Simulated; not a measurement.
**Geometry relaxation, with input and output: GaP (part 2 of 2)**

GaP (Fm-3m, 2 atoms in the cell); DFT, r2SCAN, PAW with the program's default frozen-core files, scalar-relativistic, no spin polarisation; cutoff 500 eV, 14×14×14 k-mesh, Fermi–Dirac smearing of 0.05 eV. The structure was built on a prototype by a generator; it need not be a known phase. It belongs to a series of runs on one base structure; here: cell relaxed at zero pressure.

Geometry of the input (Å; fractional positions):
```
0.0000  2.3472  2.3472
2.3472  0.0000  2.3472
2.3472  2.3472  0.0000
Ga 0.0000  0.0000  0.0000
P  0.5000  0.5000  0.5000
```

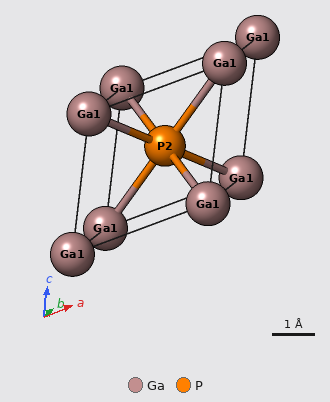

*The geometry at step 3 of the log (ball-and-stick view of the cell of the calculation, seen slightly off an axis; atoms are numbered from 1 in the order of the input).*

What the program printed, continued
```
relax step   5: F+E_penalty+E_count = -4549.49251610 eV  Δ(F+E_penalty+E_count) = -4.086e-4 eV  max|allowed force component| = 4.799e-30 eV/Å  Δτ_max = 0.0000 Å  P = +0.004 GPa  Ω = 33.513 Å³  energy of the carried Pulay correction = -2.865e-3 eV  (7 SCF iters, dr2 threshold 2.00e-7 eV, accepted)
Basis set: ecut = 500 eV, 869 PW (Γ), exchange–correlation on 108×108×108 points (64 copies of the dense FFT grid, shifted against one another)
Initial wavefunctions: pseudopotential atomic-orbital guess (no wavefunctions were taken with the density)
iter 1 solved again at ethr=1.59e-6 eV; its pass at ethr=3.10e-3 eV (dr2=2.86e-4 eV) is discarded
SCF iter   1: F=—  HF=-4549.495156 eV  |F-HF|=—  |Δ(HF+E_count)|=         —  Δρ=9.25e-4  dr2=2.62e-5  dr2_τ=9.45e-6  ethr=1.59e-6  ⟨swp⟩=2.7  Hψ=11939  notcnv=0
preconditioner: auto → Kerker (q_TF=auto, 2.460 Å⁻¹)  [metal: Δε(μ)=0.070 eV  Ē_g=16.482 eV  σ=0.050 eV  W_gap=0.33  n_scr=14 (ndim 8)  ℏωp=27.2 eV  f_vac=0.000  D(μ)=0.94/eV (n_scr^D=8)]
SCF iter   2: F=—  HF=-4549.496049 eV  |F-HF|=—  |Δ(HF+E_count)|=   8.93e-4  Δρ=5.86e-4  dr2=2.92e-5  dr2_τ=1.07e-5  ethr=1.46e-7  ⟨swp⟩=2.0  Hψ=2285  notcnv=0
SCF iter   3: F=—  HF=-4549.496315 eV  |F-HF|=—  |Δ(HF+E_count)|=   2.66e-4  Δρ=1.59e-4  dr2=2.07e-6  dr2_τ=8.92e-7  ethr=1.46e-7  ⟨swp⟩=2.0  Hψ=2197  notcnv=0
SCF iter   4: F=—  HF=-4549.496332 eV  |F-HF|=—  |Δ(HF+E_count)|=   1.72e-5  Δρ=3.45e-5  dr2=1.47e-7  dr2_τ=3.93e-8  ethr=1.15e-8  ⟨swp⟩=2.0  Hψ=2290  notcnv=0
SCF iter   5: F=—  HF=-4549.496333 eV  |F-HF|=—  |Δ(HF+E_count)|=   1.20e-6  Δρ=1.02e-5  dr2=1.51e-8  dr2_τ=2.04e-9  ethr=8.18e-10  ⟨swp⟩=2.0  Hψ=2303  notcnv=0
SCF iter   6: F=—  HF=-4549.496333 eV  |F-HF|=—  |Δ(HF+E_count)|=  3.38e-10  Δρ=5.11e-6  dr2=4.03e-9  dr2_τ=6.10e-10  ethr=8.41e-11  ⟨swp⟩=2.3  Hψ=1796  notcnv=0
SCF iter   7: F=—  HF=-4549.496333 eV  |F-HF|=—  |Δ(HF+E_count)|=   1.34e-8  Δρ=5.22e-7  dr2=1.19e-10  dr2_τ=1.92e-12  ethr=2.24e-11  ⟨swp⟩=3.0  Hψ=2361  notcnv=0
SCF iter   8: F=-4549.496333 eV  HF=-4549.496333 eV  |F-HF|=1.82e-12  |Δ(HF+E_count)|=  3.64e-11  Δρ=1.37e-7  dr2=6.10e-12  dr2_τ=1.67e-13  ethr=1.00e-12  ⟨swp⟩=6.0  Hψ=5741  notcnv=0
SCF 6 converged in 8 iterations: F = -4549.496333 eV  dr2 = 6.10e-12
relax step   6: F+E_penalty+E_count = -4549.49633342 eV  Δ(F+E_penalty+E_count) = -3.817e-3 eV  max|allowed force component| = 3.484e-30 eV/Å  Δτ_max = 0.0000 Å  P = +0.022 GPa  Ω = 33.513 Å³  stress off target by 2.22e-2 GPa  SCF on the basis re-selected at this cell (its energy is not comparable with the rows above)  (8 SCF iters)
```

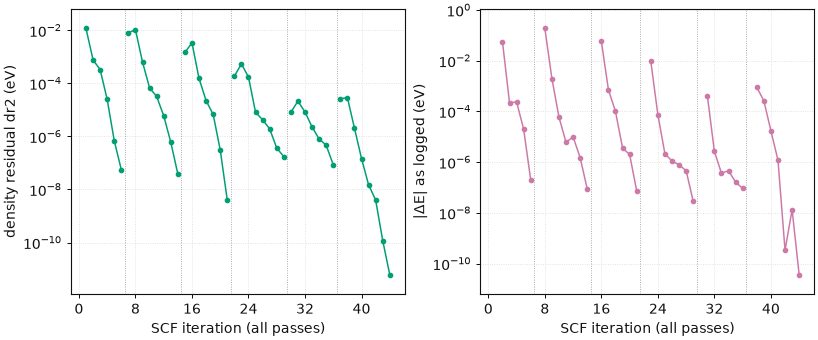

*Convergence of the self-consistent field: density residual dr2 and size of the energy change against the SCF iteration. The dotted lines part the SCF passes of the relaxation: geometry steps, rejected trials and re-solves on a re-selected basis.*

The 6 passes take 6 to 8 iterations each, 44 in all.

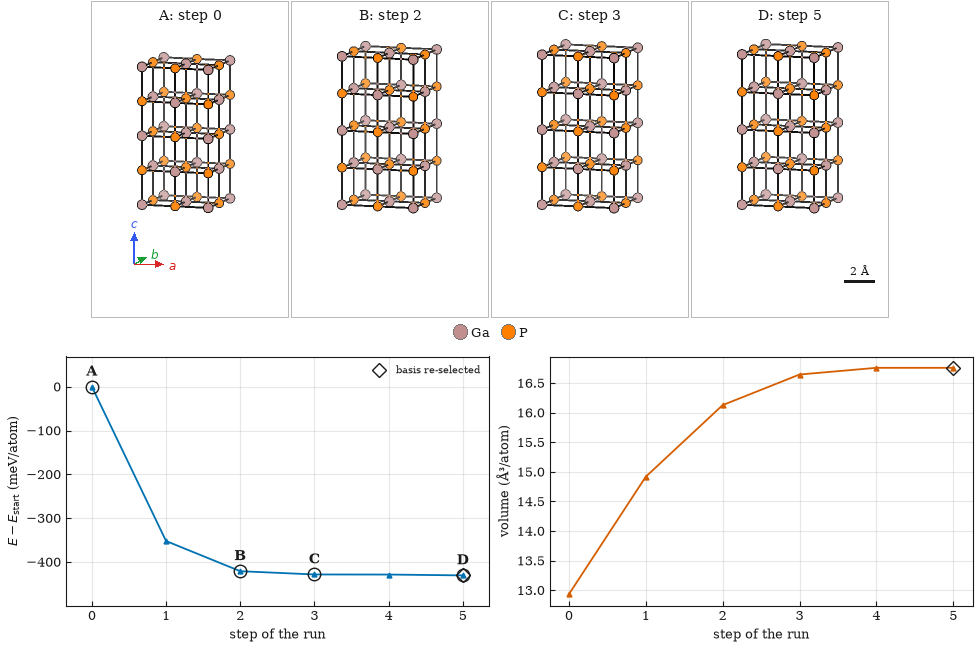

*Frames of the relaxation (ball-and-stick view of the cell 4 times as large as that of the calculation, set on its symmetry axes, repeated 1 × 1 × 2, seen slightly off an axis) above the curves, on which the letters mark them (the first geometry is step 0 here and step 1 in the log).*

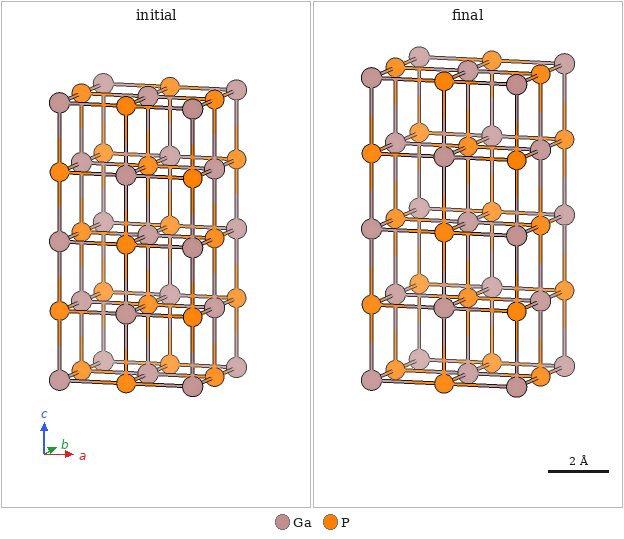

*Before (left) and after (right) the relaxation, at one scale (ball-and-stick view of the cell 4 times as large as that of the calculation, set on its symmetry axes, repeated 1 × 1 × 2, seen slightly off an axis).*

After 4 geometry steps the energy has fallen by 429 meV per atom. All forces vanish by symmetry, so only the cell relaxes. The pressure goes from 45.43 to 0.02 GPa. The atoms keep their places relative to the cell (all moves are under 0.005 Å). The volume changes by +29.6 %, with a = b = c 4.694 → 5.118 Å (+9.0 %). Among the contacts that change: Ga1–P2 2.347 → 2.559 Å. The space group stays Fm-3m (No. 225). A last SCF at the same geometry on a re-selected plane-wave basis shifts the energy by −1.9 meV per atom. (Atoms are counted from 1 in the order of the input.)

```
basis re-selected at this cell: Δ(F+E_penalty+E_count) = -3.817e-3 eV, ΔP = +0.018 GPa vs the last step (what re-selecting the basis moved, of the pressure what is left beyond the Pulay correction that the steps carried, after the strain that the cell walked since its last selection, with what the two solves' SCF thresholds leave and, on support functions, any second-order correction that the steps lacked; it is no measure of the basis error at this ecutwfc). The dense FFT grid was sized anew with the basis: this SCF ran on 27×27×27 points, the steps before it on 25×25×25, so part of this shift can come from that change (see relax.cell in the input reference). This SCF's stress stands 2.22e-2 GPa from its target on what of the cell is left free (relax.cell.stress_tol is 5.00e-2 GPa) and its largest allowed force component is 3.48e-30 eV/Å (relax.f_tol is 5.00e-3 eV/Å): within both
SCF converged after 8 iterations
Free energy (F): -4549.496333 eV
Harris-Foulkes:  -4549.496333 eV  (|F-HF|=1.82e-12)
Internal energy: -4549.488528 eV  (E = F + TS)
E sigma→0 (E₀):  -4549.492431 eV
Entropy (-TS):   -0.007805 eV (-3.903 meV/atom)
Fermi energy:    9.534007 eV
--- Per-component energies (eV) ---
  E_band       = -24.532178
  E_kinetic    = 185.142275
  E_local      = -1968.221017  (includes V_loc(G=0)·N_el)
  E_nonlocal   = 460.765223
  E_hartree    = 924.937758
  E_xc         = -120.604790
  E_vxc        = -124.347338  (∫ρ·V_xc dr)
  E_paw        = -2580.178937  (= ΣΔE_a)
  E_vpaw       = -433.732357  (= ΣTr[D̂ρ^β])
  E_aug_tail   = -0.000034  (compensation charges beyond the density's cutoff)
  E_vtau       = 5.985565  (kinetic-family band-sum trace: ∫τ·v_τ [+ j·A + Jᵃ·Aᵃ] dr)
  E_ewald      = -1450.585093
  E_core_change = -0.743912  (= ΣΔE_core)
  E_smearing   = -0.007805  (= −TS)
  E_closure    = -0.000000  (closes the sum)
  Σ components = -4549.496333   (vs F -4549.496333, Δ=0.00e0)
--- Forces (eV/Å), atoms counted from 1 ---
  atom   1  Ga    -0.00000000     0.00000000    -0.00000000
  atom   2  P      0.00000000    -0.00000000     0.00000000
  max |Σ_I F_I| component: 2.10e-30 eV/Å
--- Stress (GPa, compression-positive) ---
        0.022244      -0.000000      -0.000000
       -0.000000       0.022244      -0.000000
       -0.000000      -0.000000       0.022244
  P = ⅓ Tr σ = 0.0222 GPa (0.222 kbar)
--- Relaxed structure (5 steps of the walk, 5 accepted, 1 SCFs on fresh bases) ---
  F+E_penalty+E_count = -4549.49633342 eV   max|allowed force component| = 3.484e-30 eV/Å   (the final SCF, on the basis selected at the relaxed cell)
  cell:  # Å, volume = 33.5131 Å³
    - [4.0597775290228394e-33, 2.558947620684467, 2.558947620684467]
    - [2.558947620684467, -3.439973290333901e-33, 2.558947620684467]
    - [2.558947620684467, 2.558947620684467, -5.518924833130036e-33]
  atoms:
    - { symbol: Ga, position: [-9.299188998022076e-34, 1.2034244585675617e-33, -1.0940222350613993e-34] }
    - { symbol: P, position: [0.49999999999999994, 0.49999999999999994, 0.49999999999999994] }
```

Trajectory as extended XYZ (Å, eV, eV/Å), 6 frames, from step=1 to step=6
```
2
Lattice="0.0000 2.3472 2.3472 2.3472 0.0000 2.3472 2.3472 2.3472 0.0000" Properties=species:S:1:pos:R:3:forces:R:3 step=1 energy=-4548.63487 pressure_GPa=45.43
Ga    0.0000    0.0000    0.0000    0.0000   0.0000   0.0000
P     2.3472    2.3472    2.3472    0.0000   0.0000   0.0000
2
Lattice="0.0000 2.4616 2.4616 2.4616 0.0000 2.4616 2.4616 2.4616 0.0000" Properties=species:S:1:pos:R:3:forces:R:3 step=2 energy=-4549.33944 pressure_GPa=14.94
Ga    0.0000    0.0000    0.0000    0.0000   0.0000   0.0000
P     2.4616    2.4616    2.4616    0.0000   0.0000   0.0000
2
Lattice="0.0000 2.5265 2.5265 2.5265 0.0000 2.5265 2.5265 2.5265 0.0000" Properties=species:S:1:pos:R:3:forces:R:3 step=3 energy=-4549.47721 pressure_GPa=4.14
Ga    0.0000    0.0000    0.0000    0.0000   0.0000   0.0000
P     2.5265    2.5265    2.5265    0.0000   0.0000   0.0000
2
Lattice="0.0000 2.5532 2.5532 2.5532 0.0000 2.5532 2.5532 2.5532 0.0000" Properties=species:S:1:pos:R:3:forces:R:3 step=4 energy=-4549.49211 pressure_GPa=0.68
Ga    0.0000    0.0000    0.0000    0.0000   0.0000   0.0000
P     2.5532    2.5532    2.5532    0.0000   0.0000   0.0000
2
Lattice="0.0000 2.5589 2.5589 2.5589 0.0000 2.5589 2.5589 2.5589 0.0000" Properties=species:S:1:pos:R:3:forces:R:3 step=5 energy=-4549.49252 pressure_GPa=0.00
Ga    0.0000    0.0000    0.0000    0.0000   0.0000   0.0000
P     2.5589    2.5589    2.5589    0.0000   0.0000   0.0000
2
Lattice="0.0000 2.5589 2.5589 2.5589 0.0000 2.5589 2.5589 2.5589 0.0000" Properties=species:S:1:pos:R:3:forces:R:3 step=6 energy=-4549.49633 pressure_GPa=0.02
Ga    0.0000    0.0000    0.0000    0.0000   0.0000   0.0000
P     2.5589    2.5589    2.5589    0.0000   0.0000   0.0000
```

Results in brief

- outcome: converged
- space group (tolerance 0.01 Å): Fm-3m (225)
- electrons treated: 18
- free energy: −4549.4963 eV
- Fermi energy: 9.534 eV
- pressure: 0.02 GPa
- final volume: 33.51 Å³
- largest force (length of the vector) at the end: under 0.001 eV/Å
- final cell: a = 3.619 Å, b = 3.619 Å, c = 3.619 Å, α = 60.00°, β = 60.00°, γ = 60.00°
- hardware: 1 thread of Intel Xeon (Granite Rapids), 64 GiB of memory available, shared host
- wall time: 14 s
- peak memory: 0.47 GiB
